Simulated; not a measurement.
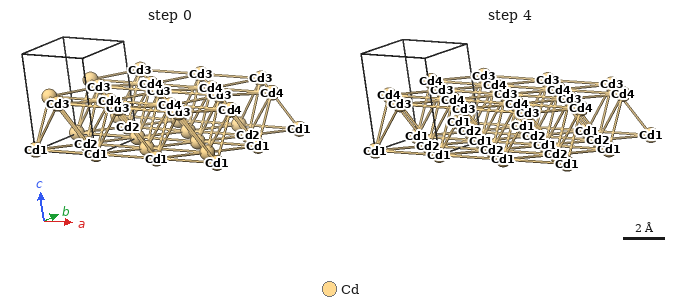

The structure of solid Cd (a generated structure, set up in P1) (coarse preliminary run) before (left) and after (right) a relaxation, at one scale.

Style: ball-and-stick. Shown: the cell of the calculation, repeated 3 × 2 × 1 with one cell outlined, slightly off an axis.

Method: DFT PBE, scalar-relativistic, plane waves, PAW. (plane-wave cutoff 420 eV; k-point mesh 6 × 4 × 4; occupations gaussian; smearing width 0.2 eV; no spin polarisation; cell and atoms relaxed; force threshold 0.025 eV/Å; at most 60 steps)

Question: What changed between the two?

Answer: After 3 accepted moves (4 points after the start) the energy has fallen by 27.0 meV per atom. The largest force component goes from 0.38 to 0.012 eV/Å. Pressure: 1.24 GPa at the start and −0.03 GPa at the end. The SCF was repeated once at an unchanged geometry on a basis and grid sized afresh for the cell, which shifted the energy by 0.1 meV per atom at most. Cd4 moves most relative to the cell: 0.13 Å roughly along [0 1 3]. The drawn cell changes as follows: a 3.221 → 3.388 Å (+5.2 %), b 5.522 → 5.402 Å (−2.2 %), c 5.375 → 5.413 Å (+0.7 %), α 109.3° → 111.1°, β 89.6° → 90.0°, γ 91.8° → 90.0°; the volume changes by +2.5 %. Some distances before and after: Cd1–Cd4 3.297 → 3.069 Å, Cd2–Cd4 2.988 → 3.197 Å, Cd1–Cd1 3.221 → 3.388 Å, Cd2–Cd4 (another image) 3.301 → 3.200 Å. The space group, which depends on the tolerance, stays P1 (No. 1). Cost: 91 s on 1 thread of Arm Neoverse V1 (shared host), peak memory 0.42 GiB.
